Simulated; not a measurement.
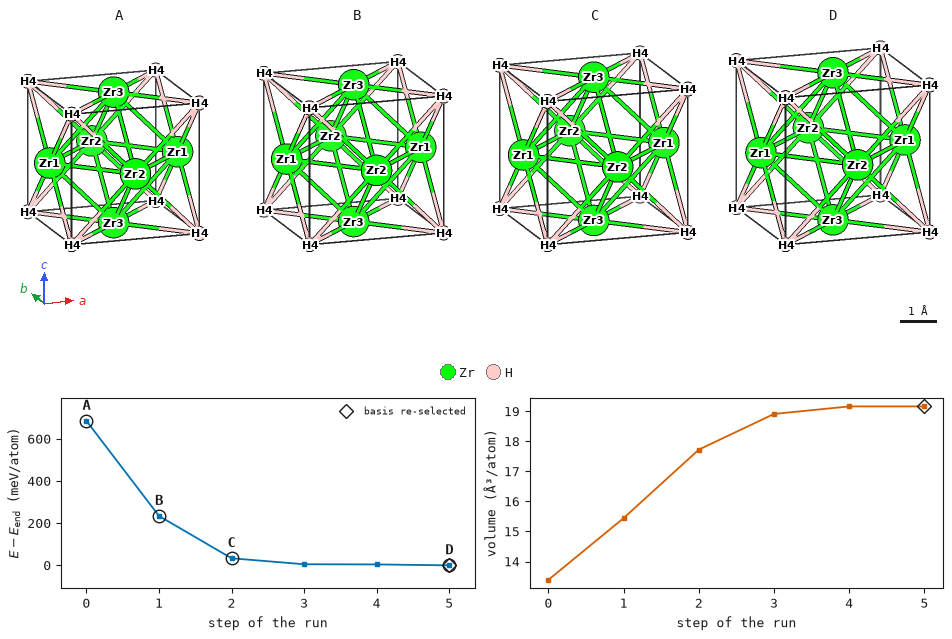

Frames of a relaxation of crystalline Zr$_{3}$H (built on the Cu3Au (L1_2)_221 type) (coarse preliminary run), marked on the history of the run. The picture is a ball-and-stick view of the cell of the calculation, seen slightly off an axis.

Case: Cu3Au (L1_2) type (Pm-3m, No. 221).

Computed with an electronic-structure code, DFT PBE, scalar-relativistic, plane waves, PAW. Settings: plane-wave cutoff 420 eV; k-point mesh 4 × 4 × 4; occupations gaussian; smearing width 0.1 eV; no spin polarisation; cell and atoms relaxed; force threshold 0.04 eV/Å; at most 70 steps.

### What happens along the run?

No atom moves by more than 0.005 Å relative to the cell. The volume changes by +43.1 %, with a = b = c 3.770 → 4.248 Å (+12.7 %). Some distances before and after: Zr1–H4 2.665 → 3.004 Å, Zr1–Zr2 2.665 → 3.004 Å. The space group stays Pm-3m (No. 221). The energy falls by 686 meV per atom in 4 accepted moves (5 points after the start). All forces vanish by symmetry, so only the cell relaxes. The pressure goes from 50.30 to 0.30 GPa. The SCF was repeated once at an unchanged geometry on a basis and grid sized afresh for the cell, which shifted the energy by 4.4 meV per atom at most. Cost: 3.6 s on 1 thread of Intel(R) Xeon(R) 6975P-C (Granite Rapids) (shared host), peak memory 0.37 GiB. Energy changes below include the shifts from bases selected anew. From step 0 to 1: volume +15.3 %, energy −451 meV per atom. From step 1 to 2: volume +14.8 %, energy −201 meV per atom. From step 2 to 5: volume +8.1 %, energy −33.6 meV per atom.

| step | E − E(0), meV/atom | pressure, GPa | volume, Å³/atom | note |
| --- | --- | --- | --- | --- |
| 0 | 0.00 | 50.30 | 13.391 |  |
| 1 | -451.14 | 22.99 | 15.446 |  |
| 2 | -651.93 | 6.87 | 17.727 |  |
| 3 | -680.30 | 1.12 | 18.914 |  |
| 4 | -681.16 | 0.08 | 19.165 |  |
| 5 | -685.54 | 0.30 | 19.165 | same geometry, new basis |

Limits of the set-up: the k-point mesh may be coarse for a cell with partly filled bands.
